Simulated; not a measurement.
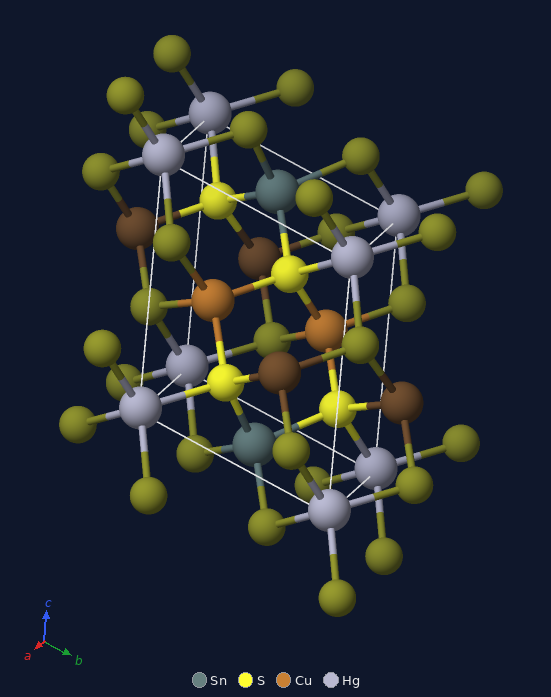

Ball-and-stick representation of a periodic structure, projected slightly off an axis. Thin lines show the cell (the run's own, in a reduced setting), with boundary atoms drawn in all their periodic places. Atoms of adjacent cells appear where they bond to atoms in the box, in fainter colours.

```yaml
crystal:
  lattice:
    - [-0.01252, 5.62661, -0.01329]
    - [5.65332, -0.01252, -0.03013]
    - [-2.79089, -2.79403, -5.53575]
  atoms:
    - { symbol: Sn, position: [0.49928, 0.49040, 0.98627] }
    - { symbol: S, position: [0.12955, 0.11479, 0.73718] }
    - { symbol: S, position: [0.87147, 0.39583, 0.25488] }
    - { symbol: S, position: [0.60469, 0.61228, 0.72768] }
    - { symbol: S, position: [0.39067, 0.87085, 0.26341] }
    - { symbol: Cu, position: [0.27054, 0.75058, 0.50361] }
    - { symbol: Cu, position: [0.74372, 0.26720, 0.50671] }
    - { symbol: Hg, position: [0.01508, 0.00930, 0.02233] }
```

Computational set-up: unnamed code, DFT, PAW plane waves, r2SCAN, plane-wave cutoff 500 eV, k-points about 0.38 Å⁻¹ apart, Gaussian smearing of 0.015 eV, collinear spins.

Question: Give the Bader charge of each element.

Answer: Cu +0.54 e; Sn +1.55 e; Hg +0.58 e; S -0.82 to -0.78 e.

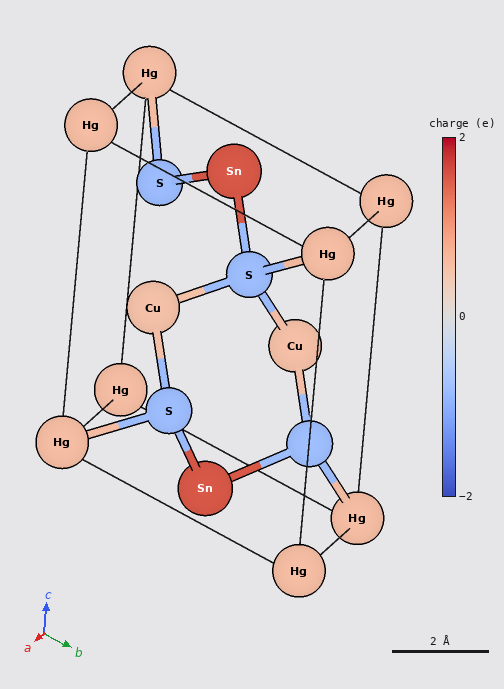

The atoms coloured by those charges.

This is a generated cell, made by substituting some atoms of a known structure, with the atoms shaken, not relaxed. It was run through an electronic-structure code as a DFT input.

At this level of theory the cell isn't at rest (forces up to 1.2 eV/Å), so its distances can differ from those at equilibrium, the more so the softer the solid.

The run behind this (8 atoms in its input) took 1.8 min of wall time on one thread (processor not recorded). Command: `dft run input.yaml --threads 1 --pin off --max-ram 2560MiB --backend cpu --events-out ev --progress --plain --runs-dir out`. The program was a development build.
